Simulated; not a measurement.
**C: band-structure calculation**

- system: C (P6₃/mmc, 4 atoms in the cell)
- method: DFT, r2SCAN, plane waves, PAW, no spin polarisation

The structure was built on a prototype by a generator. The geometry comes from this level: r2SCAN (a point of a series of strains). It belongs to a series of runs on one base structure; here: hydrostatic strain +2.5%. Figures and captions count atoms from 1; the log counts them from 0 in places.

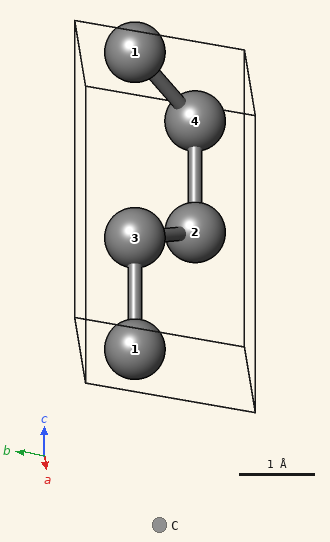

The input geometry (ball-and-stick view of the cell of the calculation, seen at an oblique angle; atoms are numbered from 1 in the order of the input).

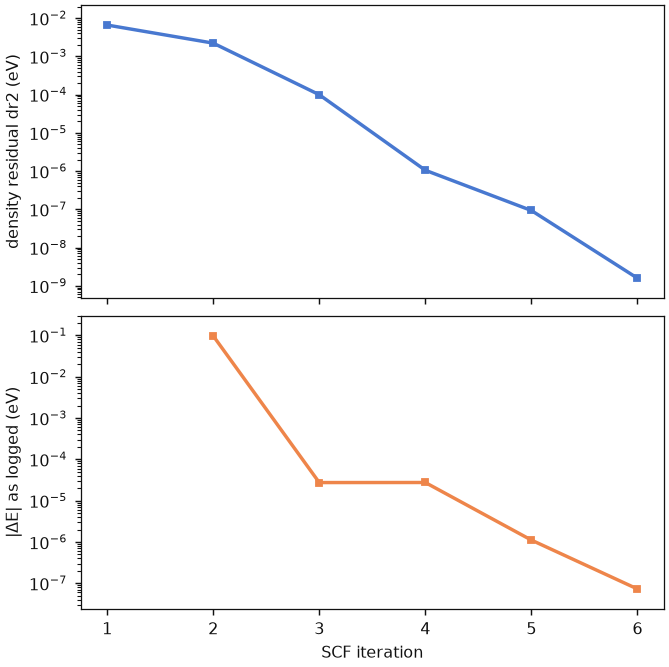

Convergence of the self-consistent field: density residual dr2 and size of the energy change against the SCF iteration. The residual falls at every step.

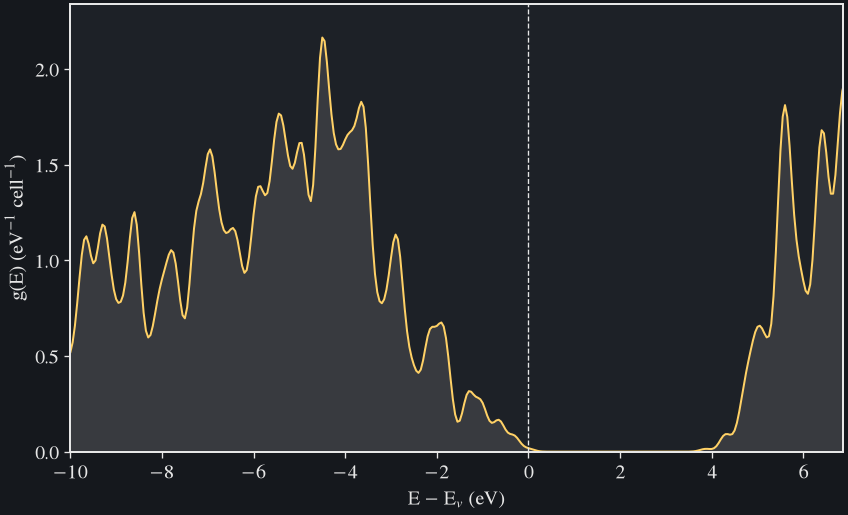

Density of states (the curve is built from the levels of the k mesh with Gaussians 0.3 eV wide, which also blur the band edges), with energies from the valence-band top. There is a gap of 3.87 eV on the k-point mesh. Small ripples come from the finite k-point mesh.

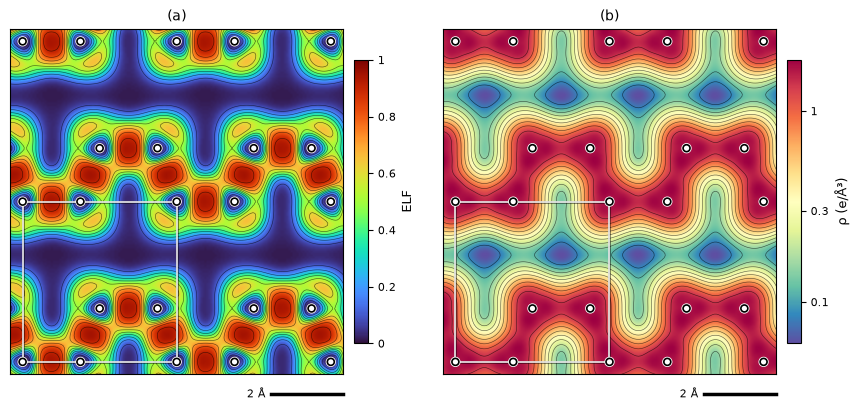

(a) electron localisation function; (b) valence pseudo-density on the (110) plane of the conventional cell. Circles mark the nuclei in the plane (C). Atoms in the plane: C. C–C (1.57 Å): ρ at the midpoint is about 1.6 e/Å³; the ELF peaks at about 0.95 between the atoms (a shared electron pair). Away from the nuclei the density in this plane falls to 0.06 e/Å³ at its lowest. The fields are those of the smooth PAW valence density.

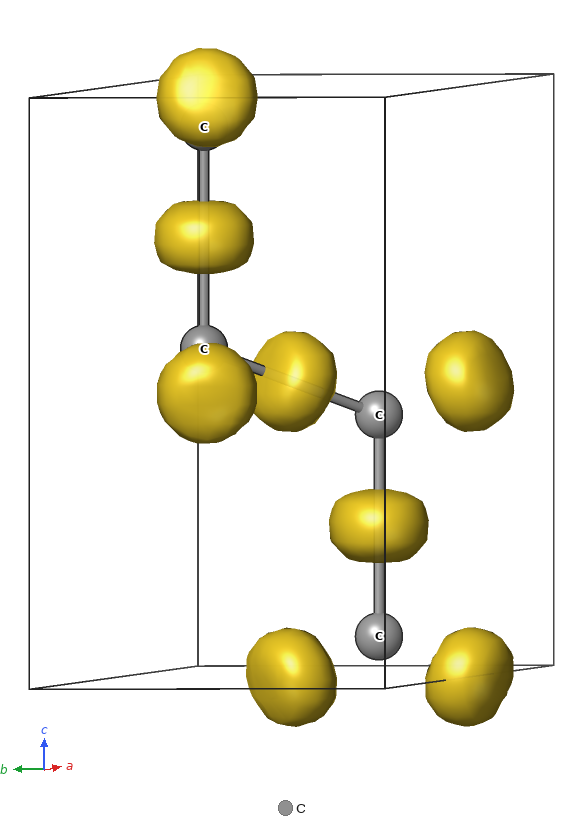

Isosurface of the electron localisation function at 0.85 (yellow), seen at an oblique angle. Only the valence region is drawn (cores and ρ < 0.01 e/Å³ removed). Sticks mark near contacts. The outline is the cell set on symmetry axes. The ELF exceeds this value in eight regions between bonded C–C atoms (shared pairs), counted in one cell of 4 atoms. Profiles from the grid: C–C (1.57 Å): the ELF peaks at about 0.95 between the atoms, which marks a shared electron pair.

These pictures come from the run below.

**Input file**
```yaml
crystal:
  lattice:
    - [2.5657752576, 0.0, 0.0]
    - [-1.2828876288, 2.2220265535, 0.0]
    - [0.0, 0.0, 4.273091007]
  atoms:
    - { symbol: C, position: [0.3333333333, 0.6666666667, -7.25761e-05] }
    - { symbol: C, position: [0.6666666667, 0.3333333333, 0.4999274239] }
    - { symbol: C, position: [0.3333333333, 0.6666666667, 0.3750725761] }
    - { symbol: C, position: [0.6666666667, 0.3333333333, 0.8750725761] }
kpoints:
  mp_grid: { grid: [12, 12, 6] }
  band_path:
    path:
      - [0.0, 0.0, 0.0]
      - [0.5, 0.0, 0.0]
      - [0.3333333333, 0.3333333333, 0.0]
      - [0.0, 0.0, 0.5]
      - [0.5, 0.0, 0.5]
      - [0.3333333333, 0.3333333333, 0.5]
    npoints: 1
hamiltonian:
  xc: r2scan
scf:
  occupations: { method: fixed }
  n_extra_bands: 5
output:
  forces: true
  stress: true
  eigenvalues: true
  write_density: true
  write_potential: true
  elf: true
  volumetric_format: npy
```

Launched with:
```bash
dft run input.yaml --threads 2 --pin off --max-ram 2211MiB --backend cpu --events-out ev --progress --plain --runs-dir out
```

**What the program printed**
```
scf.n_extra_bands = 5 over 8 filled bands (N_el = 16.0): the run solves 13 bands
Engine: dft, x86_64-unknown-linux-gnu
Pseudopotentials: kind: paw
Pseudopotential: C, paw, valence charge 4, recommended cutoff 500 eV (meta_gga), C.paw
Functional definition: r2SCAN
  parameter k0 = 0.174
  parameter k1 = 0.065
  parameter a1 = 4.9479
  exchange = r2scan_x(k0 = k0, k1 = k1, a1 = a1)
  correlation = r2scan_c
Crystal: 4 atoms, lattice volume = 24.362 Å³
Basis set: ecut = 500 eV, 627 PW (Γ), exchange–correlation on 80×80×128 points (64 copies of the dense FFT grid, shifted against one another)
Bands: 13, of which v1, the nominal top of the filled ones, is band 8 counted from 1 (7 counted from 0)
Symmetry: 24 space group operations
Space group: P63/mmc (ITA 194), of the structure as read, at distance tolerance 2.9e-5 Å
k-points: 76 of 864
Non-local potential: C, projectors of the file, l = 0: 2, l = 1: 2, l = 2: 1
PAW form: soft (Blöchl's): semilocal exchange-correlation on the pseudo side does not see the compensation charge
PAW frozen core: C, regenerated for the run's functional (the file was generated under x = pbe(κ = 0.804, μ = 0.2195149727645171), c = pbe(β = 0.06672455060314922))
PAW one-centre angular grid: C, 302 points (default); XC on 239 of its mesh's 2573 points in the sphere
Initial density: superposition of atomic densities (neutral atoms: chi_scale 0, normalization atom), corrected by the library's trained network
Initial wavefunctions: pseudopotential atomic-orbital guess
Functional: x = r2scan, c = r2scan; τ floored in thin density (d = 2e-4 eV/Å³)
SCF iter   1: F=—  HF=-1005.847503 eV  |F-HF|=—  |Δ(HF+E_count)|=         —  Δρ=9.31e-3  dr2=6.60e-3  dr2_τ=6.14e-1  ethr=1.77e-3  ⟨swp⟩=5.0  Hψ=4918  notcnv=0  defer=209
preconditioner: auto → none  [insulator: Δε(μ)=3.836 eV  Ē_g=17.720 eV  n_scr=2 (ndim 8)  ℏωp=30.1 eV  f_vac=0.000  ε∞_Penn≈3.9]
SCF iter   2: F=—  HF=-1005.945256 eV  |F-HF|=—  |Δ(HF+E_count)|=   9.78e-2  Δρ=5.50e-3  dr2=2.22e-3  dr2_τ=1.17e-4  ethr=4.13e-5  ⟨swp⟩=2.5  Hψ=2406  notcnv=0  defer=220
SCF iter   3: F=—  HF=-1005.945228 eV  |F-HF|=—  |Δ(HF+E_count)|=   2.74e-5  Δρ=1.12e-3  dr2=9.94e-5  dr2_τ=1.55e-5  ethr=1.39e-5  ⟨swp⟩=3.0  Hψ=1664  notcnv=0  defer=224
SCF iter   4: F=—  HF=-1005.945256 eV  |F-HF|=—  |Δ(HF+E_count)|=   2.75e-5  Δρ=1.23e-4  dr2=1.05e-6  dr2_τ=1.16e-7  ethr=6.21e-7  ⟨swp⟩=2.1  Hψ=1506  notcnv=0  defer=84
iter 5 did not close the SCF: its close was put off for the readings that it lacked (scf_convergence_deferred on its scf_iter line)
SCF iter   5: F=-1005.945257 eV  HF=-1005.945257 eV  |F-HF|=6.53e-8  |Δ(HF+E_count)|=   1.11e-6  Δρ=3.52e-5  dr2=9.31e-8  dr2_τ=1.38e-8  ethr=6.57e-9  ⟨swp⟩=2.2  Hψ=1518  notcnv=0  defer=85
SCF iter   6: F=-1005.945257 eV  HF=-1005.945257 eV  |F-HF|=9.12e-10  |Δ(HF+E_count)|=   7.27e-8  Δρ=4.55e-6  dr2=1.58e-9  dr2_τ=2.10e-10  ethr=5.82e-10  ⟨swp⟩=12.0  Hψ=7553  notcnv=0
SCF 1 converged in 6 iterations: F = -1005.945257 eV  dr2 = 1.58e-9
  greatest PAW one-centre occupation: 0.648 electrons in one spin orbital (limit 2), on the C atom at site 3 (counted from 0), in its partial waves of l = 0
NSCF: frozen V_eff on 6 k-points
SCF converged after 6 iterations
Free energy (F): -1005.945257 eV
Harris-Foulkes:  -1005.945257 eV  (|F-HF|=9.12e-10)
Internal energy: -1005.945257 eV  (E = F + TS)
E sigma→0 (E₀):  -1005.945257 eV
Fermi energy:    12.281642 eV
--- Per-component energies (eV) ---
  E_band       = 47.534408
  E_kinetic    = 358.647500
  E_local      = -254.278249  (includes V_loc(G=0)·N_el)
  E_nonlocal   = 103.468505
  E_hartree    = 56.170532
  E_xc         = -189.154317
  E_vxc        = -261.241905  (∫ρ·V_xc dr)
  E_paw        = -402.039186  (= ΣΔE_a)
  E_vpaw       = -25.217409  (= ΣTr[D̂ρ^β])
  E_aug_tail   = 0.000018  (compensation charges beyond the density's cutoff)
  E_vtau       = 13.814966  (kinetic-family band-sum trace: ∫τ·v_τ [+ j·A + Jᵃ·Aᵃ] dr)
  E_ewald      = -678.660965
  E_core_change = -0.099095  (= ΣΔE_core)
  E_smearing   = -0.000000  (= −TS)
  E_closure    = -0.000000  (closes the sum)
  Σ components = -1005.945257   (vs F -1005.945257, Δ=0.00e0)
--- Forces (eV/Å), atoms counted from 1 ---
  atom   1  C     -0.00000000    -0.00000000    -0.00012190
  atom   2  C      0.00000000     0.00000000    -0.00012190
  atom   3  C     -0.00000000    -0.00000000     0.00012190
  atom   4  C      0.00000000     0.00000000     0.00012190
  max |Σ_I F_I| component: 2.78e-17 eV/Å
--- Stress (GPa, compression-positive) ---
      -29.049287      -0.000000       0.000000
        0.000000     -29.049287       0.000000
        0.000000       0.000000     -29.235763
  P = ⅓ Tr σ = -29.1114 GPa (-291.114 kbar)
--- Band table (eV; the first three rows and the last of 76) ---
  k-point 0: bands = ["-9.6999", "-4.3728", "-1.1977", "9.2577", "9.2577", "11.9045", "12.2816", "12.2816", "17.4293", "17.4293", "17.6876", "19.8387", "21.8990"]
  k-point 1: bands = ["-9.5135", "-5.3383", "0.0887", "9.4029", "9.4029", "10.6579", "11.9687", "11.9687", "17.7778", "17.7778", "18.3768", "19.8530", "21.5709"]
  k-point 2: bands = ["-8.9573", "-6.7984", "2.4943", "8.0944", "9.8244", "9.8244", "11.2553", "11.2553", "18.6231", "18.6231", "19.3136", "19.8652", "20.7364"]
  k-point 75: bands = ["-1.7653", "-1.7653", "-0.3494", "-0.3494", "3.0658", "3.0658", "8.0721", "8.0721", "19.5116", "19.5116", "21.7248", "21.7248", "24.8234"]
```

**File bands.tsv**
```
# k_distance	band_0	band_1	band_2	band_3	band_4	band_5	band_6	band_7	band_8	band_9	band_10	band_11	band_12
# fermi_ev = 12.281642
# lock_threshold_ev = 1e-6
# [0, 0, 0] at k_distance = 0.000000
# [0.5, 0, 0] at k_distance = 1.413841
# [0.3333333333, 0.3333333333, 0] at k_distance = 2.230123
# [0, 0, 0.5] at k_distance = 4.020594
# [0.5, 0, 0.5] at k_distance = 5.434435
# [0.3333333333, 0.3333333333, 0.5] at k_distance = 6.250717
# levels_relative_to = fermi_ev
# free_energy_ev = -1005.945257
# largest_residual_norms_ev = 3.448e-4 3.597e-4 5.951e-4 1.138e-3 4.716e-4 1.298e-3 7.175e-4 1.309e-3 9.421e-4 1.737e-3 7.878e-4 8.505e-4 9.362e-4
0.000000	-21.981519	-16.654455	-13.479315	-3.023955	-3.023955	-0.377120	0.000000	0.000000	5.147686	5.147686	5.405934	7.557024	9.617367
1.413841	-16.889061	-14.758411	-11.850006	-10.141699	-9.076030	-6.344500	-5.684733	-3.108292	4.569857	8.475671	8.479148	8.531711	10.306944
2.230123	-14.981450	-14.981450	-10.760580	-10.123062	-10.123062	-6.991412	-6.991412	-6.833723	3.870672	11.429609	11.429609	12.302681	12.302681
4.020594	-20.323776	-20.323776	-7.034614	-7.034614	-1.806637	-1.806637	-1.806637	-1.806637	7.395731	7.395731	7.395731	7.395731	7.479579
5.434435	-15.409231	-15.409231	-12.965761	-12.965761	-5.008542	-5.008542	-4.753801	-4.753801	5.889714	5.889714	6.552528	6.552528	12.624890
6.250717	-14.046958	-14.046958	-12.631027	-12.631027	-9.215818	-9.215818	-4.209534	-4.209534	7.230006	7.230006	9.443186	9.443186	12.541719
```

**File v_z.tsv**
```
# z_ang	v_es[eV]	v_tot[eV]
# format = dft-planar-average/11
# xc	r2scan
# density_cutoff_ev	2000
# datasets	C=:simpson_from_first_knot:soft:shift=0
# lattice	2.565775258	0.000000000	0.000000000
# lattice	-1.282887629	2.222026553	0.000000000
# lattice	0.000000000	0.000000000	4.273091007
# sites	4
# site	6	0.000000000	1.481351036	-0.000310124
# site	6	1.282887629	0.740675518	2.136235379
# site	6	0.000000000	1.481351036	1.602719252
# site	6	1.282887629	0.740675518	3.739264755
0.000000	-4.621787e0	-2.062093e1
0.133534	-1.730269e0	-1.662257e1
0.267068	1.701737e0	-1.208515e1
0.400602	5.404982e0	-7.094441e0
0.534136	8.730506e0	-2.707542e0
0.667670	1.083798e1	-4.714977e-2
0.801205	1.146449e1	8.658810e-1
0.934739	1.083798e1	-4.714977e-2
1.068273	8.730506e0	-2.707542e0
1.201807	5.404982e0	-7.094441e0
1.335341	1.701737e0	-1.208515e1
1.468875	-1.730269e0	-1.662257e1
1.602409	-4.621787e0	-2.062093e1
1.735943	-6.570275e0	-2.333186e1
1.869477	-7.222286e0	-2.425239e1
2.003011	-6.570275e0	-2.333186e1
2.136546	-4.621787e0	-2.062093e1
2.270080	-1.730269e0	-1.662257e1
2.403614	1.701737e0	-1.208515e1
2.537148	5.404982e0	-7.094441e0
2.670682	8.730506e0	-2.707542e0
2.804216	1.083798e1	-4.714977e-2
2.937750	1.146449e1	8.658810e-1
3.071284	1.083798e1	-4.714977e-2
3.204818	8.730506e0	-2.707542e0
3.338352	5.404982e0	-7.094441e0
3.471886	1.701737e0	-1.208515e1
3.605421	-1.730269e0	-1.662257e1
3.738955	-4.621787e0	-2.062093e1
3.872489	-6.570275e0	-2.333186e1
4.006023	-7.222286e0	-2.425239e1
4.139557	-6.570275e0	-2.333186e1
```

**Key numbers**

- outcome: converged
- space group (tolerance 0.01 Å): P6₃/mmc (194)
- electrons treated: 16
- free energy: −1005.9453 eV
- Fermi energy: 12.282 eV
- gap on the k-point mesh: 3.87 eV
- pressure: −29.11 GPa
- largest force (length of the vector): under 0.001 eV/Å
- hardware: 2 threads of Intel Xeon (Sapphire Rapids), 64 GiB of memory available, shared host
- wall time: 2.5 s (CPU time 4.3 s)
- peak memory: 0.42 GiB

The cell is under a tension of 29 GPa at this level, so it is not at its volume of zero pressure.
